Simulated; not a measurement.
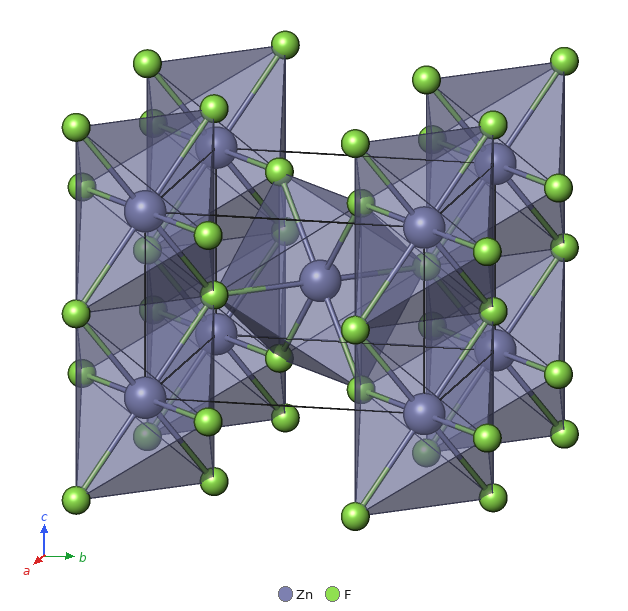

The image is a polyhedral drawing of a crystal, viewed slightly off an axis. The wireframe shows the conventional unit cell. Some neighbours outside the box are added.

ZnF₂, rutile, space group P4_2/mnm (No. 136), a = 4.703 Å, b = 4.703 Å, c = 3.127 Å, α = 90.00°, β = 90.00°, γ = 90.00°. Starting structure: a structure type filled with these elements by a generator (whether the compound takes this form wasn't checked). Earlier steps of the study may have refined or changed the cell and positions. A calculation with the program used it as input.

This one geometry was computed with an electronic-structure code (DFT, plane waves, PAW) at six levels of theory: r2SCAN, dielectric-dependent PBE0 (fraction 1/eps_inf of PBE), HSE06, PBE0, LDA and Hartree-Fock. It was relaxed beforehand with r2SCAN.

### Which level gives the highest pressure at this volume, and what does that say about its equilibrium volume?

Highest: Hartree-Fock (3.0 GPa), which points to the largest equilibrium volume. Lowest, with the smallest volume: LDA (-5.3 GPa). Levels within 0.5 GPa of each other can't be told apart.

### How does the band gap change with the level of theory?

LDA: a gap of 3.37 eV, direct; r2SCAN: a gap of 4.28 eV, direct; HSE06: a gap of 6.16 eV, indirect; PBE0: a gap of 6.90 eV, indirect; dielectric-dependent PBE0 (fraction 1/eps_inf of PBE): a gap of 8.77 eV, indirect; Hartree-Fock: a gap of 17.08 eV, indirect.

### Collect the results in a table.

| level | cutoff (eV) | k-mesh of the run's cell | gap (eV) | pressure (GPa) |
| --- | --- | --- | --- | --- |
| r2SCAN | 500 | 6×6×8 | 4.28 | 0.0 |
| dielectric-dependent PBE0 (fraction 1/eps_inf of PBE) | 420 | 4×4×6 | 8.77 | -0.1 |
| HSE06 | 420 | 4×4×6 | 6.16 | 2.3 |
| PBE0 | 420 | 4×4×6 | 6.90 | 2.1 |
| LDA | 420 | 6×6×8 | 3.37 | -5.3 |
| Hartree-Fock | 420 | 4×4×6 | 17.08 | 3.0 |

Gaps are taken on the k-mesh, the band path or extra points of each run.

Run times: 6 timed runs behind this (inputs of 6 atoms) took 2.6 to 77 s of wall time each (median 64 s), on 4 threads of AMD EPYC 7R43 (Zen 3). Among them: LDA single point, 2.6 s; r2SCAN single point, 5.2 s; PBE0 single point, 61 s; HSE06 single point, 69 s. Launch command: `dft run input.yaml --threads 4 --pin off --max-ram 7372MiB --backend cpu --events-out ev --progress --plain --runs-dir out`. The times give a sense of scale, and aren't a controlled comparison. The hosts were shared with other jobs. The program was a development build.
